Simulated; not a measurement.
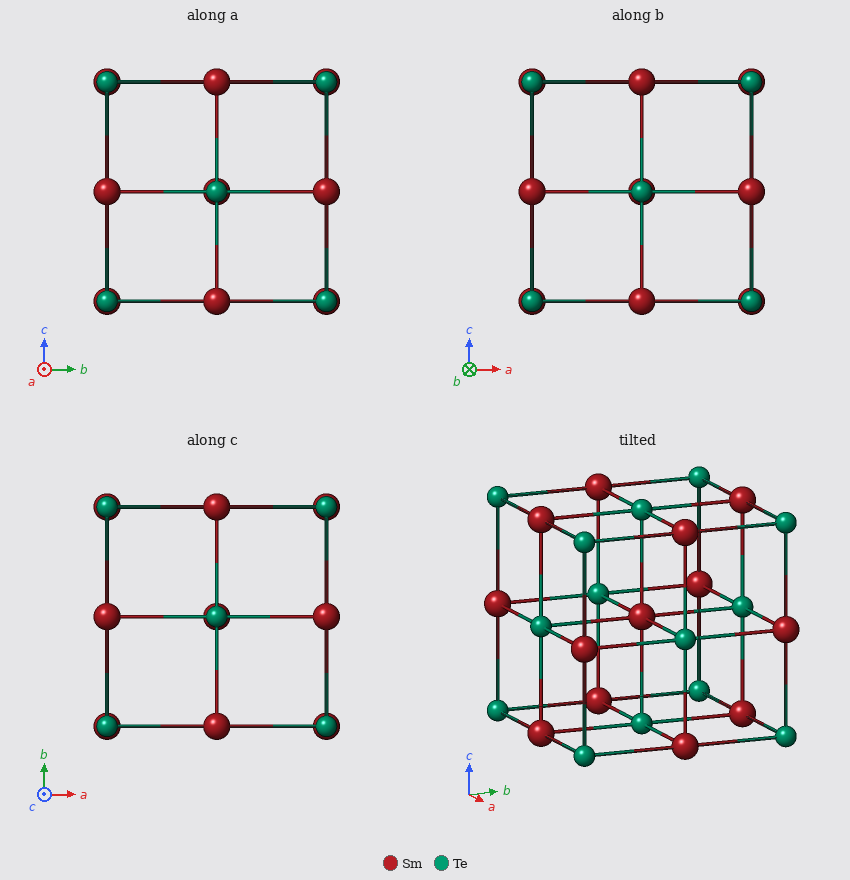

The crystal in a ball-and-stick representation, seen along the a axis, along the b axis, along the c axis and slightly off an axis. Lines trace the edges of the conventional unit cell.

Lattice parameters: a = 6.534 Å, b = 6.534 Å, c = 6.534 Å, α = 90.00°, β = 90.00°, γ = 90.00°. Put a along x and b in the xy plane.

Question: From the views, write a POSCAR file.

Answer:
```
Sm Te
1.0
     6.534    0.000    0.000
     0.000    6.534    0.000
     0.000    0.000    6.534
Sm Te
4 4
Direct
  0.5000 0.0000 0.0000
  0.5000 0.5000 0.5000
  0.0000 0.0000 0.5000
  0.0000 0.5000 0.0000
  0.0000 0.0000 0.0000
  0.0000 0.5000 0.5000
  0.5000 0.0000 0.5000
  0.5000 0.5000 0.0000
```

The model was built from a structure type known for this compound. Earlier steps of the study may have refined or changed the cell and positions. It went into a calculation with the program.

Cost: the r2SCAN single point behind this (2 atoms in its input) took 4.6 min on 2 threads of Arm Neoverse N1, with a peak memory of 2 GiB. The host was shared, so the time is rough. The program was a development build.
